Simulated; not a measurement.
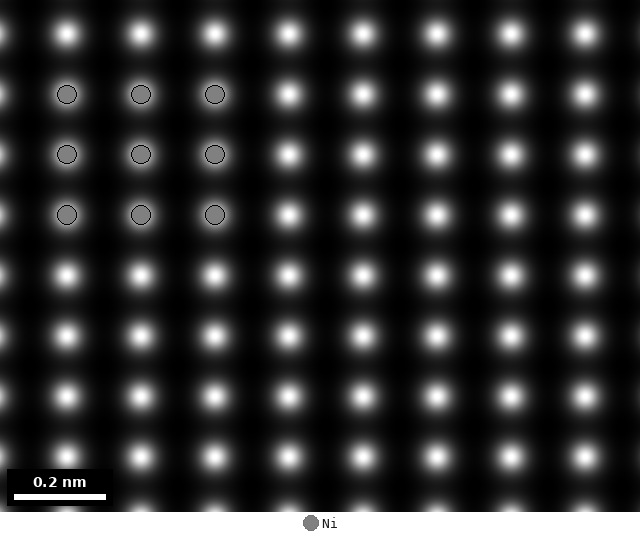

Map of the projected electrostatic potential of Ni (Pm-3m, No. 221) along [211]. Computed as the sum of neutral-atom potentials (tabulated electron scattering factors, B = 0.8 Å²) projected along the beam and smoothed by 0.25 Å; brighter is more positive. Model: the input geometry of an electronic-structure calculation (not necessarily at equilibrium); the starting structure was generated, so it need not be a known form of this composition.

Coloured dots in one corner mark the columns of the model.

Interpret the image.

Answer. The projected structure repeats with a cell of 1.32 × 1.62 Å, 90°. All columns are alike (Ni). The shortest distance between visible columns is 1.32 Å in projection. Along the beam the structure repeats every 5.61 Å (by the cell; the image doesn't show it).

The calculation behind this (2 atoms in its input) took 85 s on 2 threads of Intel Xeon 6975P-C (Granite Rapids). The host was shared with other jobs. The program was a development build.
